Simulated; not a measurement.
## Electronic structure of RbMgF₃ in real space

```xyz
5
Lattice="4.2218 0.0000 0.0000 0.0000 4.2218 0.0000 0.0000 0.0000 3.9584" Properties=species:S:1:pos:R:3 pbc="T T T"
Rb    0.0000    0.0000    0.0000
Mg    2.1109    2.1109    1.9792
F     2.1109    2.1109    0.0000
F     2.1109    0.0000    1.9792
F     0.0000    2.1109    1.9792
```

Space group P4/mmm; started from the cubic perovskite prototype, which need not be the ambient phase; changed on purpose from its base cell (epitaxial xy strain +4.0%).

Level of theory: DFT, PBE, plane waves, PAW.

Core electrons are frozen (PAW), and the valence fields are smoothed inside the atomic spheres.

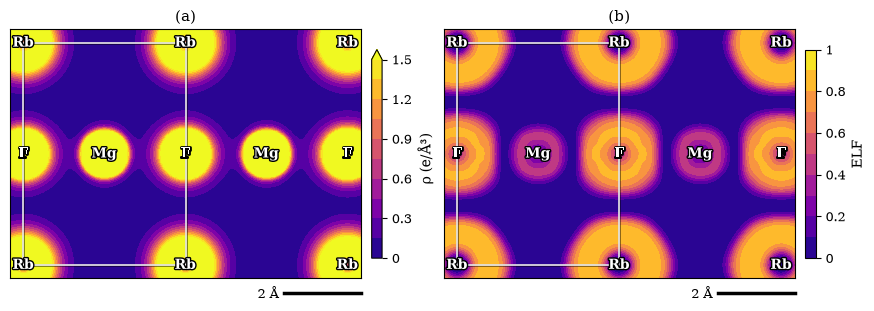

Figure 1. (a) valence pseudo-density; (b) electron localisation function on the (101) plane of the conventional cell.

> Describe what can be read from this map.

- The plane passes through Rb, Mg and F nuclei.
- Rb–F (2.89 Å): ρ is about 0.1 e/Å³ halfway; the ELF is about 0.05 at the midpoint; an ionic contact with no shared pair.
- Mg–F (2.11 Å): ρ is about 0.26 e/Å³ halfway; the ELF peaks at about 0.80 in the valence shell of F, 0.6 Å from its nucleus, and is about 0.25 at the midpoint (an ionic contact with no shared pair).
- Between the atoms the lowest density in this plane is 0.02 e/Å³.
- The features right at Rb lie inside the PAW spheres, where the map follows smoothed inner orbitals and isn't to be read closely.

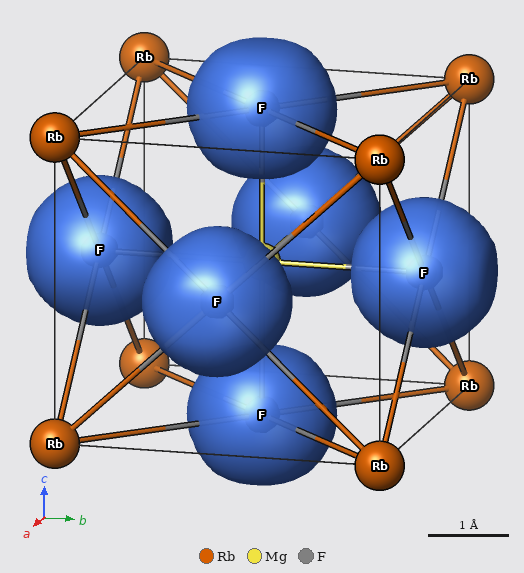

Figure 2. Isosurface of the electron localisation function at 0.6 (blue), seen slightly off an axis. Only the valence region is drawn (cores and ρ < 0.01 e/Å³ removed). Sticks mark near contacts.

> Identify the bonds, lone pairs and shells in this picture.

At this value the surface marks out three regions wrapped around F (the valence shell of each), counted in one cell of 5 atoms. Any copies at cell faces, edges or corners count once. Along the contacts the grid gives the following. Mg–F (1.98 Å): the ELF peaks at about 0.80 in the valence shell of F, 0.6 Å from its nucleus, and is about 0.25 at the midpoint (a largely ionic contact).

> Metal or insulator at this level of theory?

It is gapped, with a Kohn–Sham gap of 6.9 eV at the computed k-points (the band edges may lie off the mesh, which would make the gap smaller).

The PBE single point behind this (5 atoms in its input) needed 5.5 s of wall time on 2 threads of Arm Neoverse N1, with a peak memory of 0.35 GiB. Command: `dft run input.yaml --threads 2 --pin off --max-ram 2211MiB --backend cpu --events-out ev --progress --plain --runs-dir out`. The host was shared, and the program was a development build.
